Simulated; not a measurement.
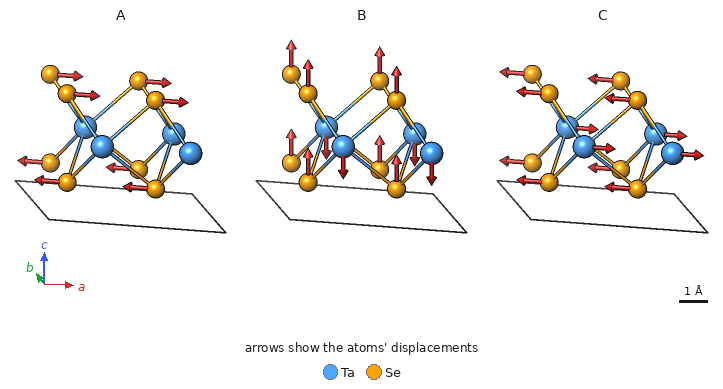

Three optical modes of a free-standing layer of TaSe2 (a generated structure) at the zone centre, in no order (one member of each degenerate set). The red arrows give the relative displacements of the atoms. A ball-and-stick model of the 2 × 2 repeat of the cell, outlined in the plane, without the vacuum, seen slightly off an axis.

Computed with DFT PBE, scalar-relativistic, plane waves, PAW. Set-up: plane-wave cutoff 420 eV; k-point mesh 18 × 18 × 1; occupations fermi dirac; smearing width 0.15 eV; no spin polarisation.

The frequencies depend somewhat on the k-mesh and the smearing.

Rank the modes by frequency, softest first.

Answer. A (128 cm⁻¹), C (197 cm⁻¹), B (250 cm⁻¹). A, E″: The Ta atoms stay at rest; all motion is along a of the drawn cell; atoms of one kind move against one another, with no net shift of their sublattice. C, E′: The Se sublattice moves against the Ta sublattice, along a of the drawn cell; the kinetic energy is shared as Se 53 %, Ta 47 %. B, A₂″: The Se sublattice moves against the Ta sublattice, along c of the drawn cell; the kinetic energy is shared as Se 53 %, Ta 47 %. The crystal is metallic in this run.

Limits of the set-up: the cell has an odd number of electrons but was run without spin polarisation; an odd number of electrons was run without spin polarisation, which fails if the electron would localise.

Timing: the PBE phonon run behind this took 15 min of wall time on one thread of Arm Neoverse V2, with a peak memory of 2.2 GiB. Launch command: `dft run input.yaml --threads 1 --pin off --max-ram 3072MiB --backend cpu --events-out ev --progress --plain --runs-dir out`. The host was shared, so the time is rough. The program was a development build.
